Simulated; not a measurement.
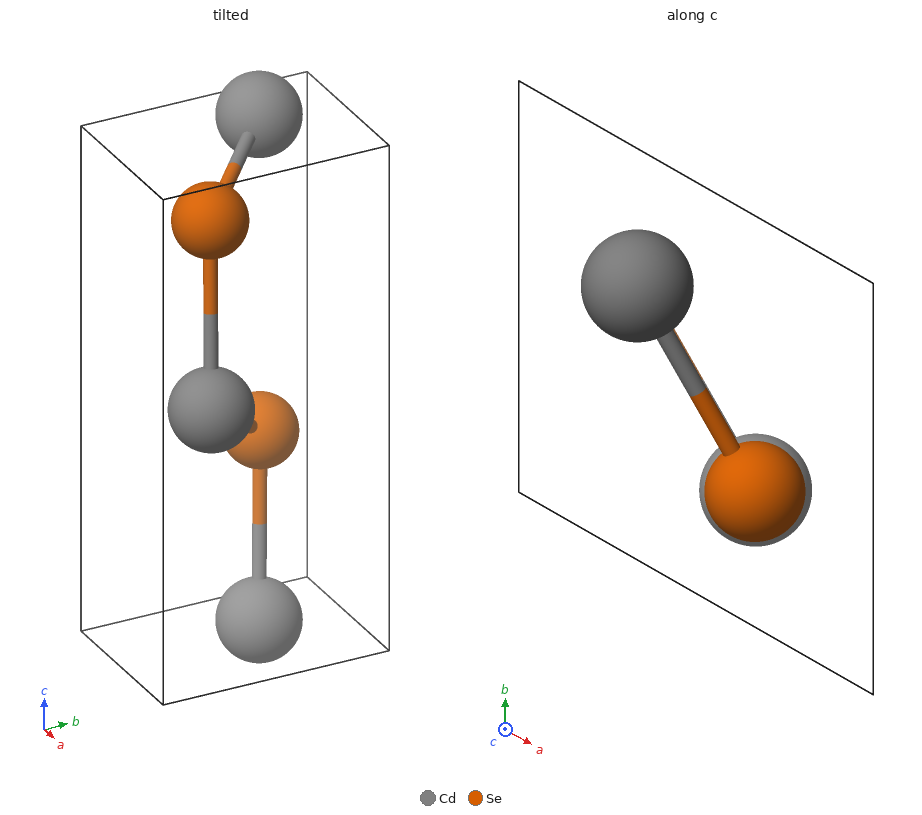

View slightly off an axis and along the c axis, drawn as a ball-and-stick model. The lines enclose the unit cell; boundary atoms appear with their images.

CdSe, a = 4.297 Å, b = 4.330 Å, c = 7.077 Å, α = 90.00°, β = 90.00°, γ = 119.75°. Strictly the space group is Cmc2_1 (No. 36, within 0.01 Å). It is a distorted form of a primitive hexagonal structure, space group P6_3mc (No. 186) within 0.25 Å: wurtzite. Provenance: a structure type filled with these elements by a generator (whether the compound takes this form wasn't checked). The cell was then strained or its atoms displaced on purpose. An electronic-structure calculation with the program was run on it.

This one geometry was computed with an electronic-structure code (DFT, plane waves, PAW) at three levels of theory: PBE, HSE06 and r2SCAN. It was relaxed with r2SCAN and then strained.

How does the band gap change with the level of theory?

PBE: a gap of 0.61 eV, direct; r2SCAN: a gap of 1.10 eV, direct; HSE06: a gap of 1.54 eV, direct.

Collect the results in a table.

| level | cutoff (eV) | k-mesh of the run's cell | gap (eV) | pressure (GPa) |
| --- | --- | --- | --- | --- |
| PBE | 420 | 12×12×4 | 0.61 | 2.0 |
| HSE06 | 420 | 6×6×4 | 1.54 | 0.8 |
| r2SCAN | 500 | 12×12×4 | 1.10 | 0.5 |

Gaps are taken on the k-mesh, the band path or extra points of each run.

Wall time of the runs with 4 atoms in the input: PBE single point, 18 s; r2SCAN single point, 36 s; HSE06 single point, 4.5 min. They ran on 4 threads of Intel Xeon at 2.7 GHz. Launch command: `dft run input.yaml --threads 4 --pin off --max-ram 4608MiB --backend cpu --events-out ev --progress --plain --runs-dir out`. This isn't a like-for-like benchmark. The hosts were shared, and the program was a development build.
